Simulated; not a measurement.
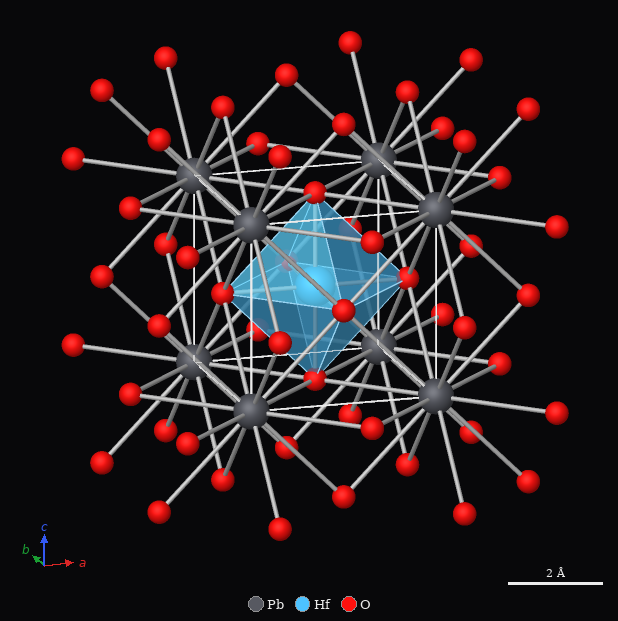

Crystal structure, polyhedral style, seen slightly off an axis. Lines trace the edges of the conventional unit cell. Some atoms of the next cells are drawn as well.

HfPbO$_{3}$, cubic perovskite, space group Pm-3m (No. 221), a = 4.132 Å, b = 4.132 Å, c = 4.132 Å, α = 90.00°, β = 90.00°, γ = 90.00°. It goes back to a structure type filled with these elements by a generator (whether the compound takes this form wasn't checked). Earlier steps of the study may have refined or changed the cell and positions. It was run through an electronic-structure code as a DFT input.

This one geometry was computed with an electronic-structure code (DFT, plane waves, PAW) at six levels of theory: Hartree-Fock, dielectric-dependent PBE0 (fraction 1/eps_inf of PBE), HSE06, PBE, PBE with spin-orbit coupling and r2SCAN. It was relaxed beforehand with r2SCAN.

Q: Which level gives the highest pressure at this volume, and what does that say about its equilibrium volume?

A: Highest: Hartree-Fock (5.4 GPa), which points to the largest equilibrium volume. Lowest, with the smallest volume: HSE06 (0.1 GPa) and r2SCAN (0.0 GPa). Levels within 0.5 GPa of each other can't be told apart.

Q: How does the band gap change with the level of theory?

A: PBE with spin-orbit coupling: a gap of 2.11 eV, direct; PBE: a gap of 2.47 eV, direct; r2SCAN: a gap of 2.91 eV, direct; dielectric-dependent PBE0 (fraction 1/eps_inf of PBE): a gap of 3.48 eV, direct; HSE06: a gap of 3.50 eV, direct; Hartree-Fock: a gap of 10.14 eV, direct.

Q: Collect the results in a table.

A:
| level | cutoff (eV) | k-mesh of the run's cell | gap (eV) | pressure (GPa) |
| --- | --- | --- | --- | --- |
| Hartree-Fock | 420 | 4×4×4 | 10.14 | 5.4 |
| dielectric-dependent PBE0 (fraction 1/eps_inf of PBE) | 420 | 4×4×4 | 3.48 | 1.7 |
| HSE06 | 420 | 4×4×4 | 3.50 | 0.1 |
| PBE | 420 | 6×6×6 | 2.47 | 4.2 |
| PBE with spin-orbit coupling | 420 | 6×6×6 | 2.11 | 4.0 |
| r2SCAN | 500 | 6×6×6 | 2.91 | 0.0 |

Gaps are taken on the k-mesh, the band path or extra points of each run.

Time and hardware: 6 timed runs behind this (inputs of 5 atoms) took 2.4 to 92 s of wall time each (median 20 s), on 2 threads of AMD EPYC 7R13 (Zen 3), plus one NVIDIA H100 GPU for 4 of the runs. Of these: PBE band structure, 2.4 s on 2 threads; r2SCAN single point, 3.1 s on 2 threads; HSE06 single point, 35 s on one NVIDIA H100 GPU, with 2 threads. The times give a sense of scale, and aren't a controlled comparison. The hosts were shared, and the program was a development build.
